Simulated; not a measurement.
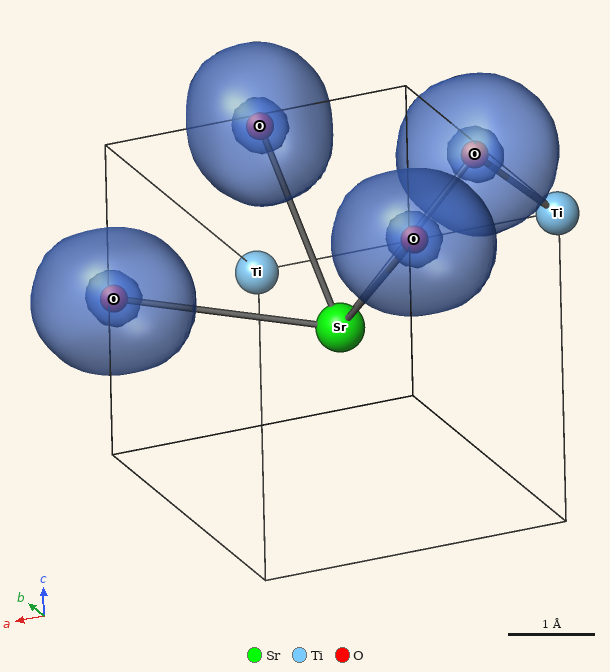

SrTiO3. Isosurface of the electron localisation function at 0.65 (blue), seen at an oblique angle. Core shells are left out. Sticks mark near contacts.

Space group P1; a generated structure, not necessarily the stable one; not relaxed (largest force 1.5 eV/Å); computed pressure about −4 GPa in this cell; the program warned that no starting moments were given; spin-polarised, but the moments vanished.

Theory: DFT, PAW plane waves, r2SCAN.

In a PAW calculation such maps are meaningful between the atoms, not at the nuclei.

```xyz
5
Lattice="0.0404 -0.0458 -3.9002 3.9609 -0.0144 -0.0404 0.0144 -3.9906 -0.0458" Properties=species:S:1:pos:R:3 pbc="T T T"
Sr    1.9988   -2.0900   -1.9365
Ti    0.1050   -3.9926   -3.9397
O     2.0222   -3.9298   -0.1513
O     3.9118   -2.1062   -3.9435
O     3.9335   -3.9078   -2.0088
```

### What do the ELF domains correspond to?

At this value the surface marks out three regions wrapped around O (the valence shell of each), counted in one cell of 5 atoms. Any copies at cell faces, edges or corners count once.

Values along some short contacts:
Ti–O (1.91 Å): the ELF peaks at about 0.80 in the valence shell of O, 0.6 Å from its nucleus, and is about 0.25 at the midpoint: no shared electron pair shows on this line. Sr–O (2.56 Å): the ELF is about 0.05 at the midpoint (a largely ionic contact).

Time and hardware: the run behind this (5 atoms in its input) needed 38 s of wall time on one thread (processor not recorded). The program was a development build.
